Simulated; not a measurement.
Band-structure calculation, with input and output: LaGa₂

System: LaGa₂ (P6/mmm, 3 atoms in the cell).
Method: DFT, LDA, all-electron LAPW, scalar-relativistic, no spin polarisation.

Figures and captions count atoms from 1; the log counts them from 0 in places.

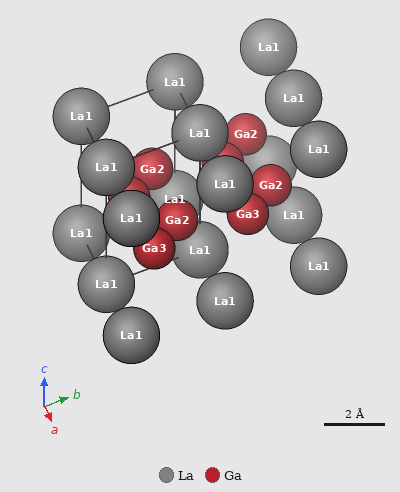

Figure 1. The input geometry (spheres-only view of the cell of the calculation, repeated 2 × 2 × 1, seen at an oblique angle; atoms are numbered from 1 in the order of the input).

## Input file
```yaml
crystal:
  lattice:
    - [4.2257542717, 0.0, 0.0]
    - [-2.1128771358, 3.6596105494, 0.0]
    - [0.0, 0.0, 4.3460024019]
  atoms:
    - { symbol: La, position: [0.0, 0.0, 0.0] }
    - { symbol: Ga, position: [0.3333333333, 0.6666666667, 0.5] }
    - { symbol: Ga, position: [0.6666666667, 0.3333333333, 0.5] }
kpoints:
  mp_grid: { grid: [10, 10, 8] }
  band_path:
    path:
      - [0.0, 0.0, 0.0]
      - [0.5, 0.0, 0.0]
      - [0.3333333333, 0.3333333333, 0.0]
      - [0.0, 0.0, 0.0]
      - [0.0, 0.0, 0.5]
      - [0.5, 0.0, 0.5]
      - [0.3333333333, 0.3333333333, 0.5]
      - [0.0, 0.0, 0.5]
      - [0.5, 0.0, 0.5]
    npoints: 14
scf:
  occupations: { method: fermi_dirac, width: 0.08 }
hamiltonian:
  xc: lda
  pseudopotentials: { kind: all_electron, lapw: { basis_error: 0.0005 } }
output:
  forces: true
  stress: true
  eigenvalues: true
  populations: true
  dos: { projected: true, de: 0.2, e_range: [-14, 8] }
```

Launched with:
```bash
dft run input.yaml --threads 1 --pin off --max-ram 3072MiB --backend cpu --events-out ev --progress --plain --runs-dir out
```

## Log
```
La: projections on atomic orbitals take those of the free atom 1s2 2s2 2p6 3s2 3p6 3d10 4s2 4p6 4d10 4f0 5s2 5p6 5d1 6s2, of charge +0.00 (hamiltonian.pseudopotentials.projection_atoms)
Ga: projections on atomic orbitals take those of the free atom 1s2 2s2 2p6 3s2 3p6 3d10 4s2 4p1, of charge +0.00 (hamiltonian.pseudopotentials.projection_atoms)
LAPW: plane waves up to 9.596 Å⁻¹, error target 5.0e-4 eV per atom; small_component_spin mean_spin; Ga in spheres of 1.220 Å, 21 of its electrons in bands, Dirac shells []; La in spheres of 1.220 Å, 29 of its electrons in bands, Dirac shells [] (how accurate: hamiltonian.pseudopotentials.lapw.basis_error, Limitations)
Engine: dft, aarch64-unknown-linux-gnu
Pseudopotentials: kind: all_electron
Pseudopotential: La, LAPW, valence charge 29, lapw/all_electron/scalar/gaussian/La, Koelling and Harmon's equation, gaussian nucleus
Pseudopotential: Ga, LAPW, valence charge 21, lapw/all_electron/scalar/gaussian/Ga, Koelling and Harmon's equation, gaussian nucleus
Functional definition: SPW92
  exchange = slater_x
  correlation = pw_c
Crystal: 3 atoms, lattice volume = 67.209 Å³
Basis set: ecut = 350.82659208689 eV, 1021 PW (Γ), exchange–correlation at level 2
Bands: 43, of which v1, the nominal top of the filled ones, is band 36 counted from 1 (35 counted from 0)
Symmetry: 24 space group operations
Space group: P6/mmm (ITA 191), of the structure as read, at distance tolerance 4.1e-5 Å
k-points: 70 of 800
Non-local potential: La, projectors of the file, none
Non-local potential: Ga, projectors of the file, none
Initial density: superposition of atomic densities (chi_scale 0.1, normalization cell, long waves kept (reshape's long-wave potential 0.00 eV rms))
Initial wavefunctions: plane waves of lowest kinetic energy (no species holds an atomic orbital)
Functional: x = slater, c = lda
iter 1 solved again at ethr=2.04e-4 eV; its pass at ethr=1.00e-1 eV (dr2=1.45e-1 eV) is discarded
SCF iter   1: F=—  HF=-336584.659253 eV  |F-HF|=—  |Δ(HF+E_count)|=         —  Δρ=1.55e-2  dr2=1.45e-1  ethr=2.04e-4  ⟨swp⟩=2.9  Hψ=19997  notcnv=0
preconditioner: auto → Kerker (q_TF=auto, 2.753 Å⁻¹)  [metal: Δε(μ)=0.006 eV  Ē_g=13.458 eV  σ=0.080 eV  W_gap=0.02  n_scr=20 (ndim 8)  ℏωp=26.8 eV  f_vac=0.000  D(μ)=1.67/eV (n_scr^D=8)]
SCF iter   2: F=—  HF=-336584.537230 eV  |F-HF|=—  |Δ(HF+E_count)|=   1.22e-1  Δρ=1.09e-2  dr2=1.55e-1  ethr=2.04e-4  ⟨swp⟩=3.0  Hψ=9215  notcnv=0
SCF iter   3: F=—  HF=-336584.486336 eV  |F-HF|=—  |Δ(HF+E_count)|=   5.09e-2  Δρ=8.55e-3  dr2=8.85e-2  ethr=2.04e-4  ⟨swp⟩=2.0  Hψ=8816  notcnv=0
SCF iter   4: F=—  HF=-336584.465435 eV  |F-HF|=—  |Δ(HF+E_count)|=   2.09e-2  Δρ=2.35e-3  dr2=9.68e-3  ethr=1.25e-4  ⟨swp⟩=2.0  Hψ=8919  notcnv=0
iter 5 solved again at ethr=1.33e-7 eV; its pass at ethr=1.36e-5 eV (dr2=9.48e-5 eV) is discarded
SCF iter   5: F=—  HF=-336584.463116 eV  |F-HF|=—  |Δ(HF+E_count)|=   2.32e-3  Δρ=4.13e-4  dr2=9.48e-5  ethr=1.33e-7  ⟨swp⟩=2.4  Hψ=15289  notcnv=0
SCF iter   6: F=—  HF=-336584.462840 eV  |F-HF|=—  |Δ(HF+E_count)|=   2.76e-4  Δρ=1.33e-4  dr2=1.42e-5  ethr=1.33e-7  ⟨swp⟩=3.0  Hψ=9025  notcnv=0
SCF iter   7: F=—  HF=-336584.462839 eV  |F-HF|=—  |Δ(HF+E_count)|=   1.86e-6  Δρ=6.08e-5  dr2=7.38e-6  ethr=2.00e-8  ⟨swp⟩=2.9  Hψ=8928  notcnv=0
SCF iter   8: F=—  HF=-336584.462834 eV  |F-HF|=—  |Δ(HF+E_count)|=   4.24e-6  Δρ=2.00e-5  dr2=8.82e-7  ethr=1.04e-8  ⟨swp⟩=2.8  Hψ=8884  notcnv=0
SCF iter   9: F=-336584.462834 eV  HF=-336584.462834 eV  |F-HF|=4.43e-8  |Δ(HF+E_count)|=   4.56e-7  Δρ=6.55e-6  dr2=7.69e-8  ethr=1.24e-9  ⟨swp⟩=3.0  Hψ=9016  notcnv=0
SCF 1 converged in 9 iterations: F = -336584.462834 eV  dr2 = 7.69e-8
```

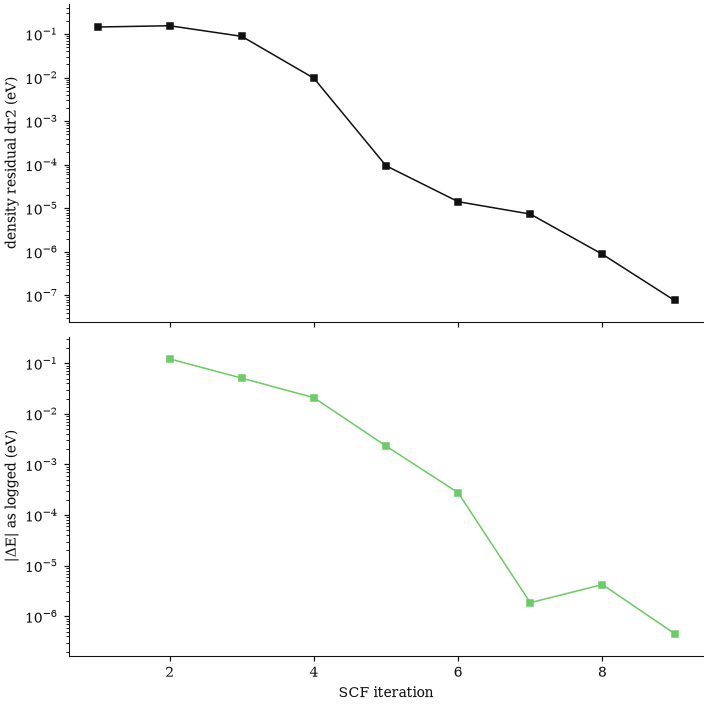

Figure 2. Convergence of the self-consistent field: density residual dr2 and size of the energy change against the SCF iteration. The residual falls almost steadily, with no more than small rises.

```
NSCF: frozen V_eff on 113 k-points
SCF converged after 9 iterations
Free energy (F): -336584.462834 eV
Harris-Foulkes:  -336584.462834 eV  (|F-HF|=4.43e-8)
Internal energy: -336584.425663 eV  (E = F + TS)
E sigma→0 (E₀):  -336584.444248 eV
Entropy (-TS):   -0.037171 eV (-12.390 meV/atom)
Fermi energy:    13.754347 eV
--- Per-component energies (eV) ---
  E_band       = -3827.054109
  E_kinetic    = 354266.495983
  E_xc         = -9341.116759
  E_electrostatic = -681509.804886  (all electrons and nuclei)
  E_smearing   = -0.037171  (= −TS)
  E_closure    = 0.000000  (closes the sum)
  E_atoms      = -336569.537075  (free atoms, spherical and without spin; not in F)
  Σ components = -336584.462834   (vs F -336584.462834, Δ=0.00e0)
  Basis errors (estimates in eV, not in F): energy 2.2e-4 per atom: plane waves 2.1e-4 (1.2e-4 summed), levels above the bands 8.5e-17, relativity 6.8e-9, radial functions 1.2e-5, core shells 2.2e-9; eigenvalues (radial functions only) 1.2e-6; not estimated: angular momenta, meshes, grids; target (lapw.basis_error) 5.0e-4; muffin-tin radii Ga 1.220 Å, La 1.220 Å
--- Forces (eV/Å), atoms counted from 1 ---
  atom   1  La    -0.00000000    -0.00000000     0.00000000
  atom   2  Ga     0.00000000    -0.00000000     0.00000000
  atom   3  Ga     0.00000000     0.00000000    -0.00000000
  max |Σ_I F_I| component: 1.39e-17 eV/Å
--- Stress (GPa, compression-positive) ---
        0.023855      -0.000000       0.000000
       -0.000000       0.023855      -0.000000
        0.000000      -0.000000       0.020864
  P = ⅓ Tr σ = 0.0229 GPa (0.229 kbar)
--- Band table (eV; the first three rows and the last of 70) ---
  k-point 0: bands = ["-244.5781", "-178.4403", "-178.4403", "-178.4398", "-128.5383", "-128.5342", "-82.8024", "-82.7971", "-82.7971", "-82.7945", "-82.7945", "-79.7712", "-79.7712", "-79.7486", "-79.7486", "-79.7434", "-79.7396", "-18.5431", "-2.2477", "-2.0485", "-2.0485", "-0.8318", "-0.7530", "-0.7530", "-0.7123", "-0.7123", "-0.5245", "-0.5245", "-0.4505", "-0.4505", "-0.3983", "4.5336", "13.0978", "13.0978", "13.4711", "13.7811", "14.3124", "15.7330", "15.7330", "15.9858", "15.9858", "16.2729", "16.5848"]
  k-point 1: bands = ["-244.5781", "-178.4403", "-178.4403", "-178.4398", "-128.5383", "-128.5342", "-82.8024", "-82.7971", "-82.7971", "-82.7945", "-82.7945", "-79.7712", "-79.7712", "-79.7486", "-79.7486", "-79.7434", "-79.7396", "-18.5410", "-2.3127", "-2.0443", "-2.0443", "-0.8261", "-0.7529", "-0.7529", "-0.7133", "-0.7133", "-0.5353", "-0.5353", "-0.4402", "-0.4402", "-0.3968", "4.6976", "12.6551", "13.1981", "13.1981", "14.3702", "14.4020", "15.6459", "15.6459", "15.9692", "15.9692", "16.2731", "16.5843"]
  k-point 2: bands = ["-244.5781", "-178.4403", "-178.4403", "-178.4398", "-128.5383", "-128.5342", "-82.8024", "-82.7971", "-82.7971", "-82.7945", "-82.7945", "-79.7712", "-79.7712", "-79.7486", "-79.7486", "-79.7434", "-79.7396", "-18.5359", "-2.4610", "-2.0341", "-2.0341", "-0.8140", "-0.7527", "-0.7527", "-0.7158", "-0.7158", "-0.5552", "-0.5552", "-0.4218", "-0.4218", "-0.3932", "5.1189", "11.5731", "13.4824", "13.4824", "14.6643", "15.0504", "15.3256", "15.3256", "15.9023", "15.9023", "16.2738", "16.3193"]
  k-point 69: bands = ["-244.5781", "-178.4403", "-178.4403", "-178.4398", "-128.5365", "-128.5360", "-82.8024", "-82.7971", "-82.7971", "-82.7945", "-82.7945", "-79.7731", "-79.7615", "-79.7583", "-79.7468", "-79.7418", "-79.7413", "-18.4935", "-2.4730", "-2.3527", "-2.2856", "-0.9744", "-0.8292", "-0.8021", "-0.7593", "-0.5436", "-0.5207", "-0.4293", "-0.4179", "-0.4030", "-0.2326", "7.0055", "7.7602", "12.0067", "13.1864", "13.2180", "15.8372", "15.9184", "15.9391", "16.0362", "16.0534", "16.0847", "16.1902"]
--- Löwdin populations: 3 sites ---
  site symbol       q [e]
     0     La     56.4372
     1     Ga     31.2686
     2     Ga     31.2686
  spilling = 0.000214 (of n_electrons = 119.000000)
```

## File dos.tsv
```
# E-E_F[eV]	g_bin_mean(E)[states/eV]	N(E)
# format = dft-dos/2
# fermi_ev = 13.754347
# fermi_mp_grid = 10 10 8
# fermi_mp_shift = 0 0 0
# tetrahedron_fermi_ev = 13.747547
# g_bin_mean(E): the states in a bin one row spacing wide, centred on E, divided by that spacing. States that the method places at a single energy (under output.dos.method: tetrahedron, those of a tetrahedron whose four corners have one energy) are counted whole in the row whose bin holds that energy (on the edge of two bins, in the lower row). The sum of g_bin_mean over a run of rows, times the row spacing, is the number of states from half a spacing under the first of them to half a spacing over the last (a plain sum, not the trapezoid rule).
-14.000000	7.089066e0	6.185309e1
-13.800000	0.000000e0	6.200000e1
-13.600000	0.000000e0	6.200000e1
-13.400000	0.000000e0	6.200000e1
-13.200000	0.000000e0	6.200000e1
-13.000000	0.000000e0	6.200000e1
-12.800000	0.000000e0	6.200000e1
-12.600000	0.000000e0	6.200000e1
-12.400000	0.000000e0	6.200000e1
-12.200000	0.000000e0	6.200000e1
-12.000000	0.000000e0	6.200000e1
-11.800000	0.000000e0	6.200000e1
-11.600000	0.000000e0	6.200000e1
-11.400000	0.000000e0	6.200000e1
-11.200000	0.000000e0	6.200000e1
-11.000000	0.000000e0	6.200000e1
-10.800000	0.000000e0	6.200000e1
-10.600000	0.000000e0	6.200000e1
-10.400000	0.000000e0	6.200000e1
-10.200000	0.000000e0	6.200000e1
-10.000000	0.000000e0	6.200000e1
-9.800000	0.000000e0	6.200000e1
-9.600000	0.000000e0	6.200000e1
-9.400000	0.000000e0	6.200000e1
-9.200000	1.404307e-2	6.200001e1
-9.000000	1.383940e-1	6.201438e1
-8.800000	2.270892e-1	6.205069e1
-8.600000	3.139957e-1	6.210499e1
-8.400000	4.182102e-1	6.217775e1
-8.200000	5.539433e-1	6.227362e1
-8.000000	8.531481e-1	6.240762e1
-7.800000	1.054952e0	6.260807e1
-7.600000	1.097316e0	6.282129e1
-7.400000	1.212665e0	6.304842e1
-7.200000	1.352356e0	6.332220e1
-7.000000	1.083265e0	6.356129e1
-6.800000	9.246096e-1	6.375815e1
-6.600000	4.591663e-1	6.390416e1
-6.400000	2.554369e-1	6.396730e1
-6.200000	4.141014e-2	6.400000e1
-6.000000	6.729953e-2	6.400003e1
-5.800000	4.045567e-1	6.403835e1
-5.600000	9.682054e-1	6.420035e1
-5.400000	9.101044e-1	6.437927e1
-5.200000	8.532643e-1	6.455932e1
-5.000000	7.900501e-1	6.472124e1
-4.800000	6.883102e-1	6.486984e1
-4.600000	6.005860e-1	6.499866e1
-4.400000	5.056879e-1	6.510957e1
-4.200000	4.397948e-1	6.520218e1
-4.000000	4.151629e-1	6.528776e1
-3.800000	3.878954e-1	6.536807e1
-3.600000	3.623816e-1	6.544307e1
-3.400000	3.402464e-1	6.551183e1
-3.200000	4.788070e-1	6.559157e1
-3.000000	5.841179e-1	6.569826e1
-2.800000	6.775531e-1	6.582692e1
-2.600000	5.864367e-1	6.595214e1
-2.400000	6.556017e-1	6.607525e1
-2.200000	1.226694e0	6.624070e1
-2.000000	2.305895e0	6.656782e1
-1.800000	2.225195e0	6.712653e1
-1.600000	1.108050e0	6.740375e1
-1.400000	1.383962e0	6.764602e1
-1.200000	1.667284e0	6.795485e1
-1.000000	1.881178e0	6.830889e1
-0.800000	3.240664e0	6.874292e1
-0.600000	3.254309e0	6.955973e1
-0.400000	2.552617e0	7.003314e1
-0.200000	2.652772e0	7.060773e1
0.000000	1.649954e0	7.101114e1
0.200000	1.495366e0	7.132821e1
0.400000	1.223481e0	7.160209e1
0.600000	7.231992e-1	7.179902e1
0.800000	4.195300e-1	7.190817e1
1.000000	4.265259e-1	7.198373e1
1.200000	1.037042e0	7.210054e1
1.400000	4.027360e0	7.257104e1
1.600000	3.416815e0	7.345170e1
1.800000	3.043648e0	7.396115e1
2.000000	8.618569e0	7.510384e1
2.200000	1.743276e1	7.801251e1
2.400000	2.813520e1	8.252097e1
2.600000	4.082592e0	8.584855e1
2.800000	5.327967e-2	8.599955e1
3.000000	0.000000e0	8.600000e1
3.200000	0.000000e0	8.600000e1
3.400000	0.000000e0	8.600000e1
3.600000	0.000000e0	8.600000e1
3.800000	0.000000e0	8.600000e1
4.000000	0.000000e0	8.600000e1
4.200000	0.000000e0	8.600000e1
4.400000	0.000000e0	8.600000e1
4.600000	0.000000e0	8.600000e1
4.800000	0.000000e0	8.600000e1
5.000000	0.000000e0	8.600000e1
5.200000	0.000000e0	8.600000e1
5.400000	0.000000e0	8.600000e1
5.600000	0.000000e0	8.600000e1
5.800000	0.000000e0	8.600000e1
6.000000	0.000000e0	8.600000e1
6.200000	0.000000e0	8.600000e1
6.400000	0.000000e0	8.600000e1
6.600000	0.000000e0	8.600000e1
6.800000	0.000000e0	8.600000e1
7.000000	0.000000e0	8.600000e1
7.200000	0.000000e0	8.600000e1
7.400000	0.000000e0	8.600000e1
7.600000	0.000000e0	8.600000e1
7.800000	0.000000e0	8.600000e1
8.000000	0.000000e0	8.600000e1
```

## File populations.tsv
```
# site	symbol	l	j	q
# orbitals = lowdin
# n_electrons = 119.000000
# spilling = 0.000214
# projection_atom_La: 1s2 2s2 2p6 3s2 3p6 3d10 4s2 4p6 4d10 4f0 5s2 5p6 5d1 6s2
# projection_atom_Ga: 1s2 2s2 2p6 3s2 3p6 3d10 4s2 4p1
0	La	0_1S	-	1.999998
0	La	0_2S	-	1.999956
0	La	0_3S	-	1.999413
0	La	0_4S	-	1.993464
0	La	0_5S	-	1.909785
0	La	0_6S	-	0.305821
0	La	1_2P	-	5.999999
0	La	1_3P	-	5.999984
0	La	1_4P	-	5.999556
0	La	1_5P	-	5.943653
0	La	2_3D	-	9.999992
0	La	2_4D	-	9.999770
0	La	2_5D	-	2.146764
0	La	3_4F	-	0.139062
1	Ga	0_1S	-	1.999979
1	Ga	0_2S	-	1.999014
1	Ga	0_3S	-	1.978855
1	Ga	0_4S	-	0.998809
1	Ga	1_2P	-	5.999975
1	Ga	1_3P	-	5.994191
1	Ga	1_4P	-	2.318489
1	Ga	2_3D	-	9.979322
2	Ga	0_1S	-	1.999979
2	Ga	0_2S	-	1.999014
2	Ga	0_3S	-	1.978855
2	Ga	0_4S	-	0.998809
2	Ga	1_2P	-	5.999975
2	Ga	1_3P	-	5.994191
2	Ga	1_4P	-	2.318489
2	Ga	2_3D	-	9.979322
```

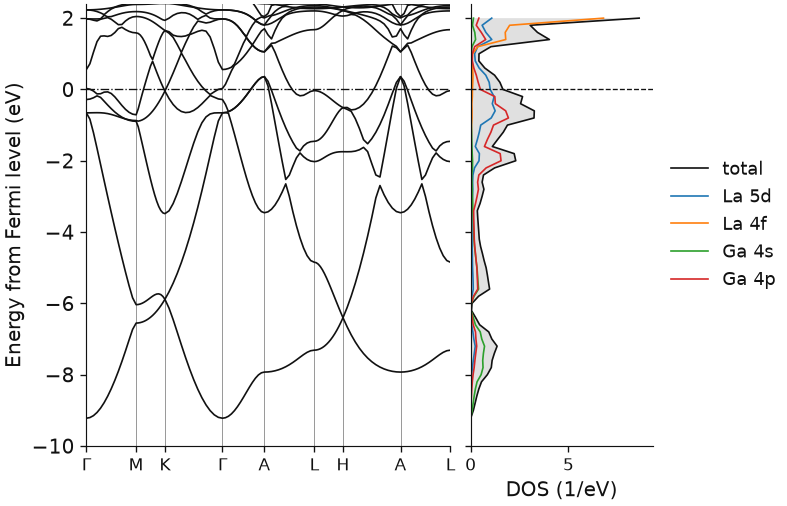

Figure 3. Band structure along Γ–M–K–Γ–A–L–H–A–L and density of states (projected on atomic shells), with energies from the Fermi level. Bands cross the Fermi level: a metal at this level of theory.

## Key numbers

| quantity | value |
| --- | --- |
| outcome | converged |
| space group (tolerance 0.01 Å) | P6/mmm (191) |
| electrons in bands | 71 |
| free energy | −336584.4628 eV |
| Fermi energy | 13.754 eV |
| pressure | 0.02 GPa |
| electronic character | metal |
| largest force (length of the vector) | under 0.001 eV/Å |
| hardware | 1 thread of Arm Neoverse V2, 24 GiB of memory available, shared host |
| wall time | 1.8 min |
| peak memory | 0.7 GiB |
